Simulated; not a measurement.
# Two runs on ZnS

System: ZnS (Fm-3m, 2 atoms in the cell).
Method of run A: DFT PBE, scalar-relativistic, plane waves, PAW, no spin polarisation.

Text and figures count atoms from 1; the logs count them from 0 in places.

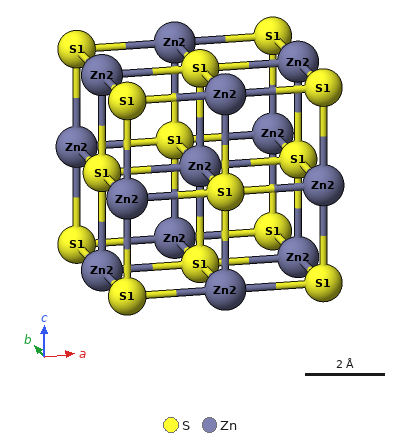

The input geometry (ball-and-stick view of the cell 4 times as large as that of the calculation, set on its symmetry axes, seen slightly off an axis; atoms are numbered from 1 in the order of the input). Near neighbours in the crystal (not all of them lie inside the picture): S has 6 Zn at 2.58 Å; Zn has 6 S at 2.58 Å.

## The input, run A
```yaml
crystal:
  lattice:
    - [0.0, 2.58384229, 2.58384229]
    - [2.58384229, 0.0, 2.58384229]
    - [2.58384229, 2.58384229, 0.0]
  atoms:
    - { symbol: S, position: [0.0, 0.0, 0.0] }
    - { symbol: Zn, position: [0.5, 0.5, 0.5] }
basis:
  ecutwfc: 420
  ecutrho_ratio: 4
kpoints:
  mp_grid: { grid: [6, 6, 6] }
hamiltonian:
  xc: pbe
scf:
  occupations: { method: gaussian, width: 0.05 }
output:
  forces: true
  stress: true
  eigenvalues: true
```

Command:
```bash
dft run input.yaml --threads 1 --pin off --max-ram 2560MiB --backend cpu --events-out ev --progress --plain --runs-dir out
```

Hardware: 1 thread of Intel Xeon (Sapphire Rapids), 288 GiB of memory available, shared host.

## Output, shortened to warnings, some set-up lines, iterations and results (run A)
```
Basis set: ecut = 420 eV, 645 PW (Γ), exchange–correlation on 50×50×50 points (8 copies of the dense FFT grid, shifted against one another)
Symmetry: 48 space group operations
k-points: 16 of 216
Initial density: superposition of atomic densities (neutral atoms: chi_scale 0, normalization atom), corrected by the library's trained network
[...]
SCF iter   1: F=—  HF=-4222.077695 eV  |F-HF|=—  |Δ(HF+E_count)|=         —  Δρ=1.35e-3  dr2=8.38e-4  ethr=1.77e-3  ⟨swp⟩=5.8  Hψ=1216  notcnv=0
SCF iter   2: F=—  HF=-4222.077993 eV  |F-HF|=—  |Δ(HF+E_count)|=   2.98e-4  Δρ=4.39e-4  dr2=7.22e-5  ethr=4.65e-6  ⟨swp⟩=2.1  Hψ=466  notcnv=0
SCF iter   3: F=—  HF=-4222.077969 eV  |F-HF|=—  |Δ(HF+E_count)|=   2.38e-5  Δρ=1.68e-4  dr2=3.27e-6  ethr=4.01e-7  ⟨swp⟩=2.4  Hψ=333  notcnv=0
SCF iter   4: F=—  HF=-4222.077985 eV  |F-HF|=—  |Δ(HF+E_count)|=   1.58e-5  Δρ=9.46e-5  dr2=1.06e-6  ethr=1.82e-8  ⟨swp⟩=2.1  Hψ=341  notcnv=0
SCF iter   5: F=-4222.077991 eV  HF=-4222.077991 eV  |F-HF|=4.95e-8  |Δ(HF+E_count)|=   6.51e-6  Δρ=1.82e-5  dr2=9.81e-8  ethr=5.91e-9  ⟨swp⟩=2.0  Hψ=353  notcnv=0
SCF iter   6: F=-4222.077991 eV  HF=-4222.077991 eV  |F-HF|=8.85e-9  |Δ(HF+E_count)|=   9.06e-8  Δρ=6.00e-6  dr2=1.21e-8  ethr=5.45e-10  ⟨swp⟩=2.3  Hψ=779  notcnv=0
SCF 1 converged in 6 iterations: F = -4222.077991 eV  dr2 = 1.21e-8
SCF converged after 6 iterations
Free energy (F): -4222.077991 eV
Harris-Foulkes:  -4222.077991 eV  (|F-HF|=8.85e-9)
Internal energy: -4222.076737 eV  (E = F + TS)
E sigma→0 (E₀):  -4222.077364 eV
Entropy (-TS):   -0.001255 eV (-0.627 meV/atom)
Fermi energy:    7.632342 eV
--- Per-component energies (eV) ---
  E_band       = 35.829592
  E_kinetic    = 236.830082
  E_local      = -1841.801591  (includes V_loc(G=0)·N_el)
  E_nonlocal   = 645.505062
  E_hartree    = 770.328000
  E_xc         = -233.126478
  E_vxc        = -137.962678  (∫ρ·V_xc dr)
  E_paw        = -2431.376126  (= ΣΔE_a)
  E_vpaw       = -407.398607  (= ΣTr[D̂ρ^β])
  E_aug_tail   = -0.000347  (compensation charges beyond the density's cutoff)
  E_ewald      = -1368.435339
  E_smearing   = -0.001255  (= −TS)
  E_closure    = -0.000000  (closes the sum)
  Σ components = -4222.077991   (vs F -4222.077991, Δ=0.00e0)
--- Forces (eV/Å), atoms counted from 1 ---
  atom   1  S     -0.00000000    -0.00000000    -0.00000000
  atom   2  Zn     0.00000000    -0.00000000     0.00000000
  max |Σ_I F_I| component: 2.54e-29 eV/Å
--- Stress (GPa, compression-positive) ---
       -2.881504      -0.000000      -0.000000
       -0.000000      -2.881504       0.000000
        0.000000      -0.000000      -2.881504
  P = ⅓ Tr σ = -2.8815 GPa (-28.815 kbar)
```

The input of run B differs as follows (lines with − go, lines with + come):
```diff
-    - [0.0, 2.58384229, 2.58384229]
-    - [2.58384229, 0.0, 2.58384229]
-    - [2.58384229, 2.58384229, 0.0]
+    - [0.0, 2.5526873887, 2.5526873887]
+    - [2.5526873887, 0.0, 2.5526873887]
+    - [2.5526873887, 2.5526873887, 0.0]
```

Predict how the results change.

With the same functional and potentials, run B lies 5.7 meV per atom lower. The pressure goes from −2.88 to 0.00 GPa. The volume per atom goes from 17.25 to 16.63 Å³. The cell is scaled evenly with the atoms at fixed fractional positions, so −ΔP/Δ ln V estimates the bulk modulus midway between the two volumes: about 79 GPa. The number of SCF iterations is the same.

## Output, shortened to warnings, some set-up lines, iterations and results (run B)
```
Basis set: ecut = 420 eV, 645 PW (Γ), exchange–correlation on 50×50×50 points (8 copies of the dense FFT grid, shifted against one another)
Symmetry: 48 space group operations
k-points: 16 of 216
Initial density: superposition of atomic densities (neutral atoms: chi_scale 0, normalization atom), corrected by the library's trained network
[...]
SCF iter   1: F=—  HF=-4222.089320 eV  |F-HF|=—  |Δ(HF+E_count)|=         —  Δρ=1.49e-3  dr2=1.05e-3  ethr=1.77e-3  ⟨swp⟩=5.4  Hψ=1204  notcnv=0
SCF iter   2: F=—  HF=-4222.089479 eV  |F-HF|=—  |Δ(HF+E_count)|=   1.58e-4  Δρ=4.94e-4  dr2=8.73e-5  ethr=5.83e-6  ⟨swp⟩=2.2  Hψ=466  notcnv=0
SCF iter   3: F=—  HF=-4222.089458 eV  |F-HF|=—  |Δ(HF+E_count)|=   2.06e-5  Δρ=1.79e-4  dr2=2.91e-6  ethr=4.85e-7  ⟨swp⟩=2.0  Hψ=328  notcnv=0
SCF iter   4: F=—  HF=-4222.089473 eV  |F-HF|=—  |Δ(HF+E_count)|=   1.47e-5  Δρ=1.01e-4  dr2=9.37e-7  ethr=1.61e-8  ⟨swp⟩=2.1  Hψ=336  notcnv=0
SCF iter   5: F=—  HF=-4222.089481 eV  |F-HF|=—  |Δ(HF+E_count)|=   8.05e-6  Δρ=4.40e-5  dr2=1.68e-7  ethr=5.21e-9  ⟨swp⟩=2.0  Hψ=346  notcnv=0
SCF iter   6: F=-4222.089483 eV  HF=-4222.089483 eV  |F-HF|=1.35e-7  |Δ(HF+E_count)|=   1.89e-6  Δρ=1.18e-5  dr2=1.29e-8  ethr=5.56e-10  ⟨swp⟩=5.2  Hψ=1016  notcnv=0
SCF 1 converged in 6 iterations: F = -4222.089483 eV  dr2 = 1.29e-8
SCF converged after 6 iterations
Free energy (F): -4222.089483 eV
Harris-Foulkes:  -4222.089483 eV  (|F-HF|=1.35e-7)
Internal energy: -4222.088226 eV  (E = F + TS)
E sigma→0 (E₀):  -4222.088854 eV
Entropy (-TS):   -0.001257 eV (-0.628 meV/atom)
Fermi energy:    8.160290 eV
--- Per-component energies (eV) ---
  E_band       = 43.541600
  E_kinetic    = 237.833797
  E_local      = -1816.643407  (includes V_loc(G=0)·N_el)
  E_nonlocal   = 645.337739
  E_hartree    = 761.295069
  E_xc         = -233.665892
  E_vxc        = -138.690302  (∫ρ·V_xc dr)
  E_paw        = -2431.108444  (= ΣΔE_a)
  E_vpaw       = -406.885410  (= ΣTr[D̂ρ^β])
  E_aug_tail   = -0.000343  (compensation charges beyond the density's cutoff)
  E_ewald      = -1385.136744
  E_smearing   = -0.001257  (= −TS)
  E_closure    = 0.000000  (closes the sum)
  Σ components = -4222.089483   (vs F -4222.089483, Δ=0.00e0)
--- Forces (eV/Å), atoms counted from 1 ---
  atom   1  S     -0.00000000    -0.00000000     0.00000000
  atom   2  Zn     0.00000000    -0.00000000     0.00000000
  max |Σ_I F_I| component: 3.15e-29 eV/Å
--- Stress (GPa, compression-positive) ---
        0.001436      -0.000000       0.000000
        0.000000       0.001436       0.000000
       -0.000000       0.000000       0.001436
  P = ⅓ Tr σ = 0.0014 GPa (0.014 kbar)
```

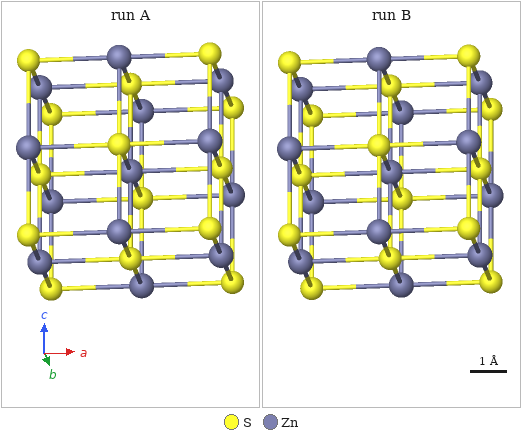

The two input geometries at one scale (ball-and-stick view of the cell 4 times as large as that of the calculation, set on its symmetry axes, seen at an oblique angle). The atoms keep their places relative to the cell (all moves are under 0.005 Å). The volume changes by −3.6 %, with a = b = c 5.168 → 5.105 Å (−1.2 %). Among the contacts that change: S–Zn 2.584 → 2.553 Å.

## The two runs side by side

| quantity | run A | run B |
| --- | --- | --- |
| outcome | converged | converged |
| free energy per atom (eV) | −2111.0390 | −2111.0447 |
| energy per atom, smearing taken to zero (eV) | −2111.0387 | −2111.0444 |
| gap on the mesh (eV) | 0.00 | 0.00 |
| pressure (GPa) | −2.88 | 0.00 |
| volume per atom (Å³) | 17.25 | 16.63 |
| largest force (eV/Å) | 0.000 | 0.000 |
| SCF iterations | 6 | 6 |
| irreducible k-points | 16 | 16 |
| plane waves at Γ | 645 | 645 |
| wall time (shared host) | 0.68 s | 0.68 s |
